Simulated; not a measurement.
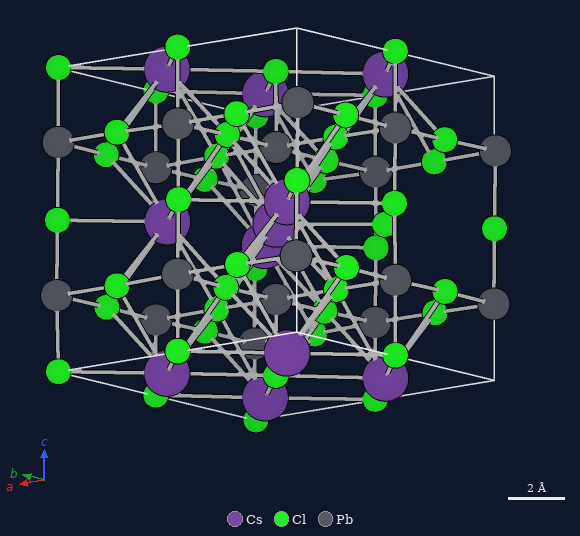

A defect cell of composition Cs8Cl24Pb8, before the relaxation. A ball-and-stick model of the cell of the calculation (origin shifted), seen from a free direction.

All numbers below come from DFT, PBEsol, PAW, plane waves.

Input
```yaml
crystal:
  lattice:
    - [11.234338, 0.000000, 0.000000]
    - [0.000000, 11.234338, 0.000000]
    - [0.000000, 0.000000, 11.234338]
  atoms:
    - { symbol: Cs, position: [0.000683, 0.997316, 0.998867] }
    - { symbol: Cs, position: [0.997789, 0.499764, 0.001220] }
    - { symbol: Cs, position: [0.998867, 0.498858, 0.499189] }
    - { symbol: Cs, position: [0.498590, 0.002836, 0.998341] }
    - { symbol: Cs, position: [0.501095, 0.003918, 0.499461] }
    - { symbol: Cs, position: [0.499539, 0.499054, 0.000553] }
    - { symbol: Cs, position: [0.497098, 0.499451, 0.498344] }
    - { symbol: Cs, position: [0.249240, 0.251307, 0.497546] }
    - { symbol: Cl, position: [0.000042, 0.001518, 0.503508] }
    - { symbol: Cl, position: [0.250037, 0.250128, 0.000079] }
    - { symbol: Cl, position: [0.247615, 0.750138, 0.000508] }
    - { symbol: Cl, position: [0.244381, 0.749957, 0.498438] }
    - { symbol: Cl, position: [0.749206, 0.252498, 0.000622] }
    - { symbol: Cl, position: [0.753409, 0.252015, 0.500898] }
    - { symbol: Cl, position: [0.745206, 0.750553, 0.998147] }
    - { symbol: Cl, position: [0.749919, 0.749946, 0.496804] }
    - { symbol: Cl, position: [0.998854, 0.249161, 0.250251] }
    - { symbol: Cl, position: [0.999439, 0.251138, 0.750953] }
    - { symbol: Cl, position: [0.998458, 0.749910, 0.252767] }
    - { symbol: Cl, position: [0.000247, 0.750994, 0.748974] }
    - { symbol: Cl, position: [0.497252, 0.249318, 0.251291] }
    - { symbol: Cl, position: [0.495728, 0.252121, 0.753047] }
    - { symbol: Cl, position: [0.498779, 0.752558, 0.248261] }
    - { symbol: Cl, position: [0.501159, 0.750011, 0.753535] }
    - { symbol: Cl, position: [0.248259, 0.004774, 0.249968] }
    - { symbol: Cl, position: [0.247821, 0.999062, 0.746389] }
    - { symbol: Cl, position: [0.253493, 0.499390, 0.250703] }
    - { symbol: Cl, position: [0.248528, 0.498810, 0.752721] }
    - { symbol: Cl, position: [0.751472, 0.998939, 0.251238] }
    - { symbol: Cl, position: [0.750649, 0.001274, 0.749829] }
    - { symbol: Cl, position: [0.752188, 0.497021, 0.251076] }
    - { symbol: Cl, position: [0.752083, 0.500395, 0.751959] }
    - { symbol: Pb, position: [0.250045, 0.249395, 0.250051] }
    - { symbol: Pb, position: [0.249649, 0.249722, 0.750217] }
    - { symbol: Pb, position: [0.248079, 0.750166, 0.253512] }
    - { symbol: Pb, position: [0.246970, 0.749672, 0.748132] }
    - { symbol: Pb, position: [0.749910, 0.251628, 0.247637] }
    - { symbol: Pb, position: [0.752749, 0.248850, 0.749376] }
    - { symbol: Pb, position: [0.749924, 0.753770, 0.248439] }
    - { symbol: Pb, position: [0.746316, 0.750036, 0.752223] }
  symmetry: { detect: false }
kpoints:
  mp_grid: { grid: [1, 1, 1], shift: [0.25, 0.25, 0.25] }
hamiltonian:
  xc: pbesol
scf:
  occupations: { method: fermi_dirac, width: 0.01 }
relax:
  f_tol: 0.03
  max_steps: 80
  escape_saddle: false
  adjacent_minimum: "off"
output:
  forces: true
  eigenvalues: true
  populations: true
```

Command:
```bash
dft run in.yaml --threads 7 --pin off --max-ram 13300MiB --runs-dir r --events-out ev --progress --plain
```

> What does the optimiser find from here?

The energy falls by 6.542 eV per cell of the calculation in 34 geometry steps. Largest force component: 4.3 eV/Å at the start, 0.028 eV/Å at the end. The forces were under the threshold at step 25 (counted from 0), but the run went on from there. Cs8 moves most: 3.43 Å along [−2 −2 −1]. Largest moves by element: Cs 3.43 Å, Cl 2.23 Å, Pb 0.46 Å. The cell stays as it was. Near-neighbour distances that change, for instance: Cs8–Cl29 6.853 → 3.612 Å, Cs8–Cl19 6.872 → 3.705 Å, Cs8–Cl22 3.988 → 6.469 Å, Cs8–Pb34 2.839 → 5.241 Å. New near contacts form: Cl9–Pb40 (4.89 → 2.88 Å), Cs3–Cl9 (5.65 → 3.72 Å), Cs5–Cl9 (5.61 → 3.57 Å), Cs8–Cl12 (5.63 → 3.61 Å). Near contacts open: Cs1–Cl10 (3.99 → 5.41 Å), Cs8–Cl21 (3.93 → 5.75 Å), Cs8–Cl22 (3.99 → 6.47 Å), Cs8–Cl27 (3.93 → 5.90 Å). Among the angles between lasting bonds that change: Cl9–Cs8–Cl25 60.7° → 131.9°, Cl9–Cs8–Cl17 60.3° → 130.0°, Pb39–Cl16–Pb40 178.8° → 117.2°. Cost: 5 min on 7 threads of Arm Neoverse-V2, peak memory 2.2 GiB.

Final geometry:

```
Cs Cl Pb
1.0
    11.23434    0.00000    0.00000
     0.00000   11.23434    0.00000
     0.00000    0.00000   11.23434
Cs Cl Pb
8 24 8
Direct
  0.98764 0.97958 0.98904
  0.98182 0.53091 0.00299
  0.97697 0.56190 0.50226
  0.53120 0.99746 0.00015
  0.55380 0.97466 0.51216
  0.54777 0.55637 0.00393
  0.48002 0.45521 0.50581
  0.04209 0.04290 0.41453
  0.85346 0.86854 0.51555
  0.32677 0.32171 0.99193
  0.26183 0.70720 0.99813
  0.26261 0.82379 0.49615
  0.70253 0.27100 0.00215
  0.81516 0.26904 0.49995
  0.76518 0.76513 0.01307
  0.66363 0.66599 0.50440
  0.01246 0.26906 0.19952
  0.00892 0.25912 0.82060
  0.01624 0.76109 0.24527
  0.00940 0.73685 0.77201
  0.50268 0.23320 0.29643
  0.50151 0.23129 0.70606
  0.51456 0.79146 0.23461
  0.50739 0.77630 0.77423
  0.25057 0.01302 0.18797
  0.25067 0.00536 0.80769
  0.26107 0.50477 0.29326
  0.24289 0.49614 0.69314
  0.77858 0.01831 0.23202
  0.74900 0.01128 0.78368
  0.77086 0.51670 0.23615
  0.75952 0.50948 0.77573
  0.26588 0.26558 0.21645
  0.25348 0.25574 0.77181
  0.26613 0.76194 0.24646
  0.25759 0.75859 0.74987
  0.76001 0.26573 0.24892
  0.75870 0.25819 0.75558
  0.76181 0.76633 0.27811
  0.75838 0.76044 0.72731
```

The end point in the same view:

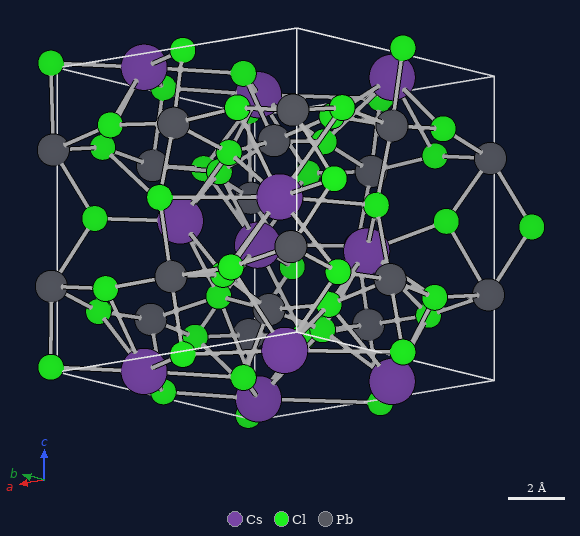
